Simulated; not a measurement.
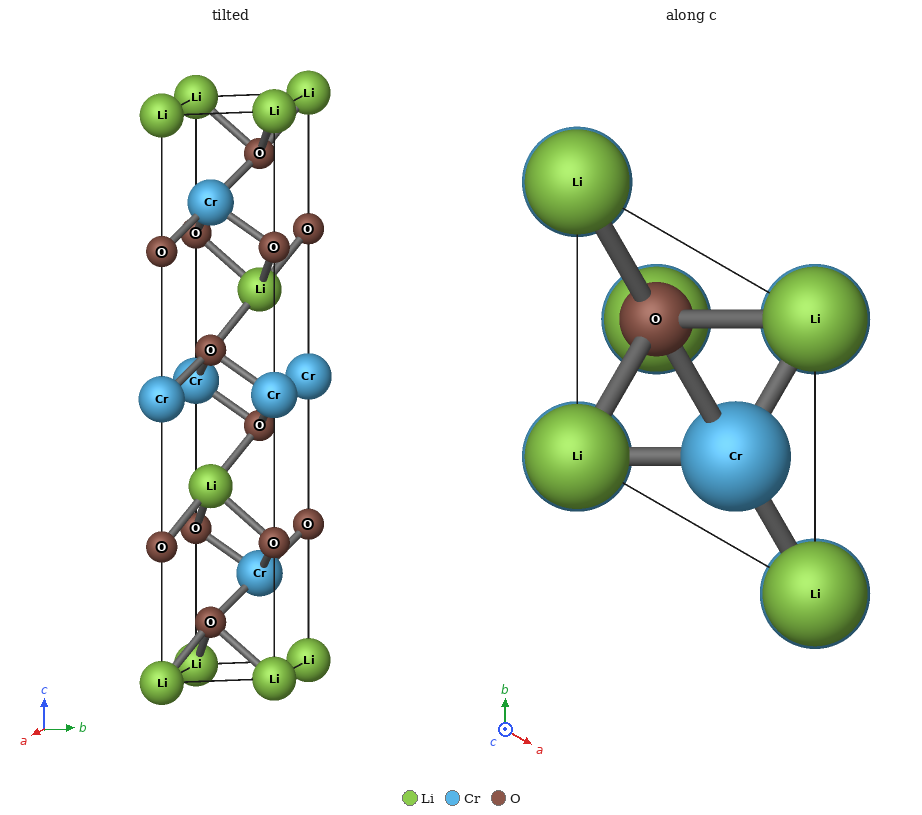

View slightly off an axis and along the c axis, drawn as a ball-and-stick model. The edges of the conventional unit cell are marked. Cell: a = 2.89 Å, b = 2.89 Å, c = 14.43 Å, α = 90.00°, β = 90.00°, γ = 120.00°.

Where the cell comes from: a generated cell, made by putting these elements into a known structure type (the compound may or may not exist in this form). No relaxation was applied. The program was used for an electronic-structure calculation on it.

### Describe the crystal.

The solid is LiCrO$_{2}$. Space group R-3m (No. 166), lattice rhombohedral (trigonal R). In terms of structure types, this is α-NaFeO₂ type. Content of the cell: 3 Li, 3 Cr, 6 O (Z = 3). Around each Li lie six O in a distorted octahedral arrangement at about 2.1 Å. About every Cr there are six O in an octahedral arrangement at about 2.0 Å. O is linked to three Li and three Cr in a distorted octahedral arrangement (about 2.1 Å to Li, 2.0 Å to Cr). Not all metal-metal contacts are counted. With all bonds counted the structure is a three-dimensional framework. Leaving out the bonds to Li, what remains is CrO2 layers parallel to (001).

Computational set-up: DFT, PAW plane waves, PBE+U, a kinetic-energy cutoff of 420 eV, k-points about 0.36 Å⁻¹ apart, Gaussian smearing of 0.013 eV, U_eff = 5.71 eV on Cr d, inter-site V terms, collinear spins.

### Which atoms carry magnetic moments in this run, and how do they order?

The state reached is antiferromagnetic. Sizes: Cr 2.5 μB; net moment 0.0 μB in the run's cell of 8 atoms.

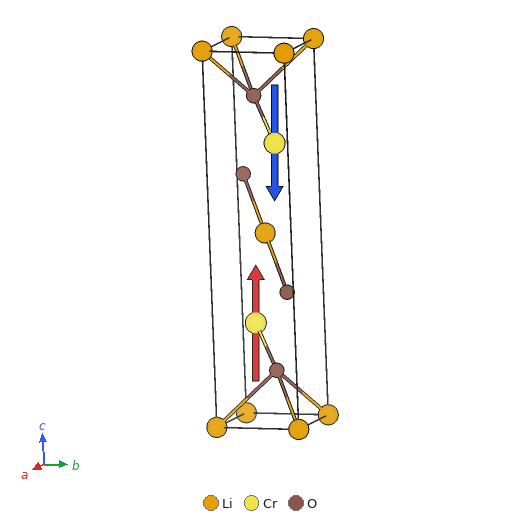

Site moments above 0.25 μB as arrows, small induced ones on non-metal atoms left out (red along the largest or up, blue against, purple across). The run's cell of 8 atoms is drawn in a reduced setting, so axes and origin can differ from the first picture.

### Metal or not?

An insulator at this level, with a gap of 4.14 eV on the k-mesh.

### How are the electrons shared out in a Bader analysis?

Li +0.89 e; Cr +1.79 e; O -1.34 e.

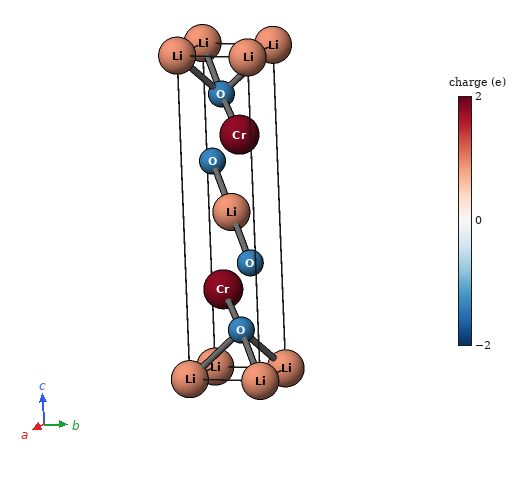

The atoms coloured by those charges. The run's cell of 8 atoms is drawn in a reduced setting, so axes and origin can differ from the first picture.

### Has the structure come to rest?

No. The largest force is 1.08 eV/Å, on O. The pressure is 14.3 GPa, so the cell would expand.

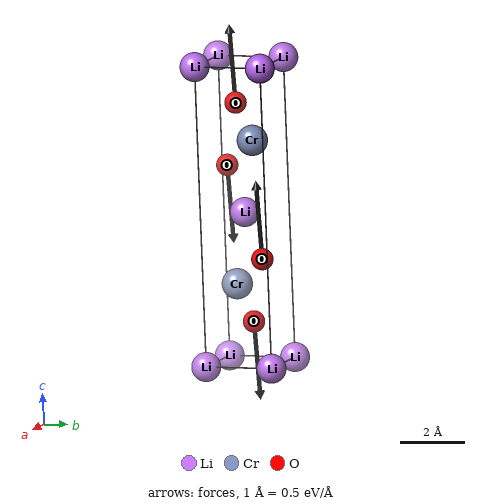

The forces as arrows. The run's cell of 8 atoms is drawn in a reduced setting, so axes and origin can differ from the first picture.

Cost: the run behind this (8 atoms in its input) took 72 s of wall time on one thread (processor not recorded). The program was a development build.
